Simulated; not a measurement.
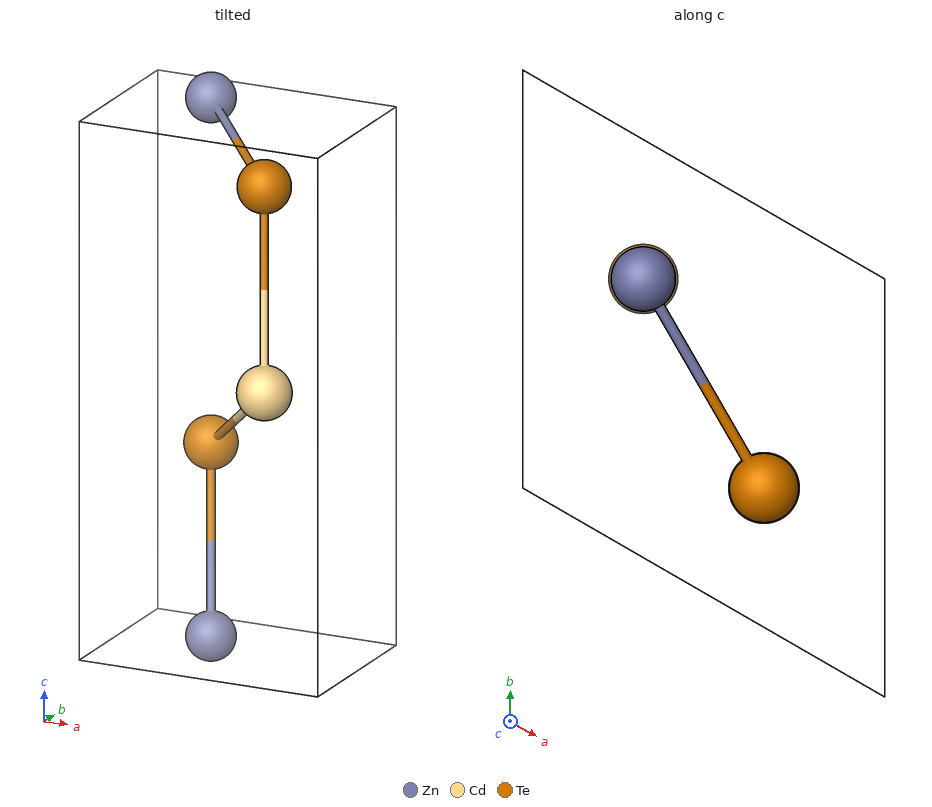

An orthographic ball-and-stick view of the structure, slightly off an axis and along the c axis. The lines enclose the simulation cell; boundary atoms appear with their images.

Input for the calculation:
```yaml
crystal:
  lattice:
    - [4.5095909226, 0.0, 0.0]
    - [-2.2547954613, 3.9054202996, 0.0]
    - [0.0, 0.0, 7.4524453621]
  atoms:
    - { symbol: Zn, position: [0.3333333333, 0.6666666667, 0.0038126827] }
    - { symbol: Cd, position: [0.6666666667, 0.3333333333, 0.5098329] }
    - { symbol: Te, position: [0.3333333333, 0.6666666667, 0.3635658735] }
    - { symbol: Te, position: [0.6666666667, 0.3333333333, 0.8927885238] }
basis:
  ecutwfc: 420
kpoints:
  mp_grid: { grid: [6, 6, 4] }
  band_path:
    path:
      - [[0.0, 0.0, 0.0], [0.5, 0.0, 0.0], [0.33333333, 0.33333333, 0.0], [0.0, 0.0, 0.0], [0.0, 0.0, 0.5], [0.5, 0.0, 0.5], [0.33333333, 0.33333333, 0.5], [0.0, 0.0, 0.5]]
      - [[0.5, 0.0, 0.5], [0.5, 0.0, 0.0]]
      - [[0.33333333, 0.33333333, 0.5], [0.33333333, 0.33333333, 0.0]]
    npoints: 14
hamiltonian:
  xc: lda
scf:
  occupations: { method: gaussian, width: 0.02 }
  n_extra_bands: 10
output:
  forces: true
  stress: true
  eigenvalues: true
  populations: true
  dos: { projected: true, de: 0.02, nscf_kmesh: { grid: [9, 9, 6] } }
  bader: true
  write_density: true
  write_potential: true
  elf: true
  volumetric_format: npy
```
Run as:
```sh
dft run input.yaml --threads 1 --pin off --max-ram 2560MiB --backend cpu --events-out ev --progress --plain --runs-dir out
```

The numbers come from an electronic-structure code, DFT LDA, scalar-relativistic, plane waves, PAW, using wavefunction cutoff 420 eV, k-grid 6×6×4, Gaussian smearing of 0.02 eV, no spin polarisation.

**What is the electronic character?**

A semiconductor at this level, with a gap of 0.39 eV, direct.

**Would the cell expand or shrink if it could?**

The computed pressure is -3.8 GPa (stretched: it would shrink).

It derives from a structure type filled with these elements by a generator (whether the compound takes this form wasn't checked). Earlier steps of the study may have refined or changed the cell and positions. The program was used for an electronic-structure calculation on it.

The LDA single point behind this (4 atoms in its input) needed 91 s on one thread of Intel Xeon at 2.7 GHz, with a peak memory of 0.65 GiB. The host was shared, and the program was a development build.
